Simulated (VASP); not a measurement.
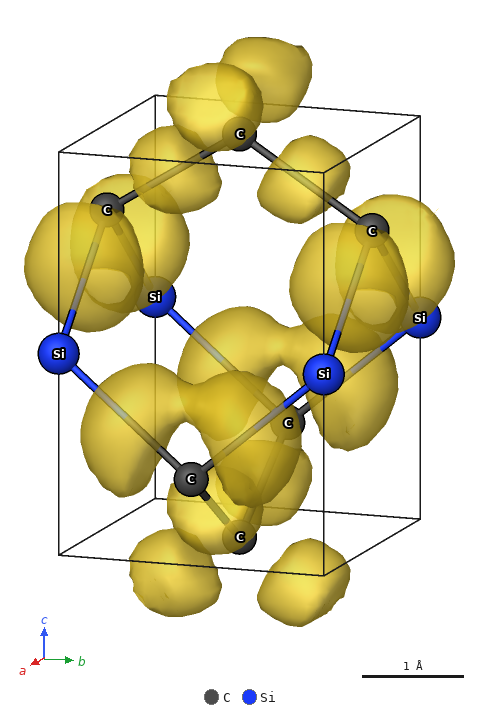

Figure. SiC₃. Isosurface of the electron localisation function at 0.75 (yellow), seen slightly off an axis. Only the valence region is drawn (cores and ρ < 0.01 e/Å³ removed). Sticks mark near contacts.

Space group P-4m2; a generated structure, not necessarily the stable one; not relaxed (largest force 0.3 eV/Å); computed pressure about 3 GPa in this cell.

Method: Kohn-Sham DFT of a periodic cell, PBE, VASP PAW PBE potentials, recommended in VASP 6.6.1.

```cif
data_structure
_symmetry_space_group_name_H-M 'P 1'
_symmetry_Int_Tables_number 1
_cell_length_a 2.7964
_cell_length_b 2.7964
_cell_length_c 4.0900
_cell_angle_alpha 90.000
_cell_angle_beta 90.000
_cell_angle_gamma 90.000
_cell_volume 31.98
loop_
_atom_site_label
_atom_site_type_symbol
_atom_site_fract_x
_atom_site_fract_y
_atom_site_fract_z
_atom_site_occupancy
C1 C 0.50000 0.00000 0.78627 1
C2 C 0.50000 0.50000 0.00000 1
C3 C 0.00000 0.50000 0.21373 1
Si1 Si 0.00000 0.00000 0.50000 1
```

Q: Describe the localisation domains.

A: The ELF exceeds this value in four regions between bonded C–C atoms (shared pairs) and two regions on C in which the atom's valence shell and bonds are merged, counted in one cell of 4 atoms. Any copies at cell faces, edges or corners count once.

Values along some short contacts:
C–C (1.65 Å): the ELF peaks at about 0.95 between the atoms (localised, covalent bonding). Si–C (1.82 Å): the ELF peaks at about 0.95 between the atoms (a shared electron pair).

Q: Does the calculation give a band gap?

A: It is gapped, with a Kohn–Sham gap of 1.4 eV on the k-point mesh (the band edges may lie off the mesh, which would make the gap smaller).

Run time: the PBE single point behind this (4 atoms in its input) took 14 s (wall time) on one MPI rank of Intel Xeon 6975P-C (Granite Rapids). The command was `mpirun -np 1 vasp_std > vasp.out`. The host was shared with other jobs, which can slow a run.
